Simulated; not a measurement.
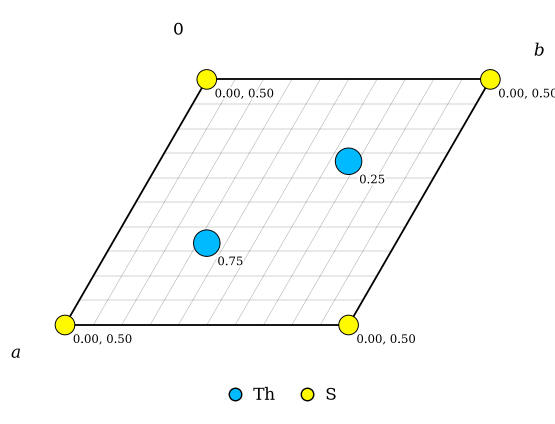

Plan of a unit cell projected along c (a down the page, b across); the numbers are heights as fractions of c, and atoms on the cell's edges are repeated. The grid marks tenths of a and b. Source: the geometry relaxed at fixed volume with the program, DFT PBEsol, scalar-relativistic, plane waves, PAW; the starting structure was generated, so it need not be a known form of this composition. Symmetry computed with spglib at a tolerance of 0.002 Å; standard conventional cell.

a = 3.845 Å, b = 3.845 Å, c = 7.144 Å, α = 90.00°, β = 90.00°, γ = 120.00°.

Question: What does the cell contain?

Answer: 2 Th, 2 S: ThS, Z = 2.

Question: Give the fractional coordinates of all atoms, to two places.

Answer:
```csv
atom,x,y,z
Th,0.33,0.67,0.25
Th,0.67,0.33,0.75
S,0.00,0.00,0.00
S,0.00,0.00,0.50
```

The PBEsol fixed-volume relaxation behind this (4 atoms in its input) took 3.5 s (wall time) on 4 threads (processor not recorded). The program was a development build.
